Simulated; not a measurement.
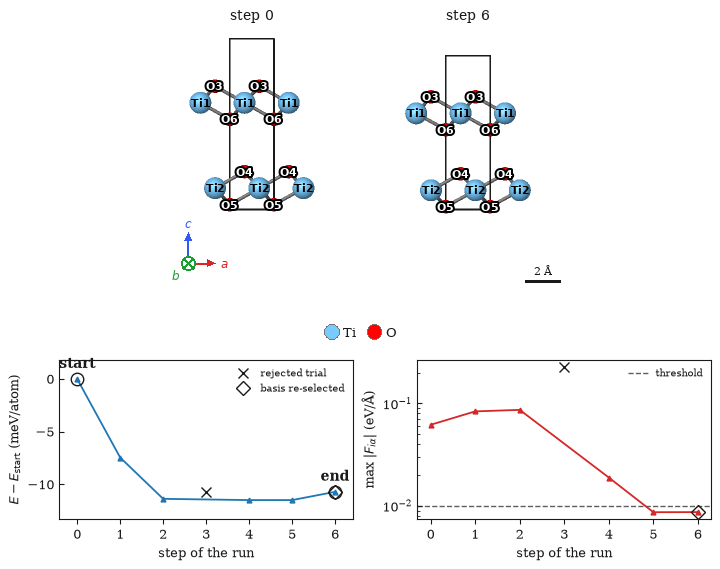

First and last geometry of a relaxation of crystalline TiO2 (built on the SnS2-186 type type), with the history of the run. The picture is a ball-and-stick view of the cell of the calculation, seen along the b axis.

These are results of an electronic-structure code, DFT, r2SCAN+rVV10, plane waves, PAW, not measurements. Settings: plane-wave cutoff 500 eV; k-point mesh 12 × 12 × 2; occupations fermi dirac; smearing width 0.03 eV; no spin polarisation; cell and atoms relaxed; force threshold 0.01 eV/Å; at most 120 steps.

**Did the run converge, and what did it change?**

It converged. The largest moves relative to the cell, 0.089 Å, are those of O3 and O4. O3 goes along +c. By element the largest moves are O 0.089 Å, Ti 0.001 Å. Cell: a = b 2.959 → 2.972 Å (+0.4 %), c 9.897 → 8.920 Å (−9.9 %). Volume −9.1 %. Among the contacts that change: Ti1–Ti1 2.959 → 2.972 Å, Ti1–O3 1.960 → 1.964 Å. The space group stays P6_3mc (No. 186). Over 4 accepted moves (6 points after the start) the energy falls by 10.7 meV per atom. Largest force component: 0.062 eV/Å at the start, 0.0087 eV/Å at the end. The pressure goes from 0.49 to 0.01 GPa. The line search rejected the trial step at point 3 of the run, counted from 0. At 1 point the geometry stayed and the basis and grid were re-selected for the new cell (energy shift of 0.8 meV per atom at most each time). The run took 69 s on 2 threads of Intel(R) Xeon(R) Platinum 8488C (Sapphire Rapids), on a shared host, peak memory 0.66 GiB.
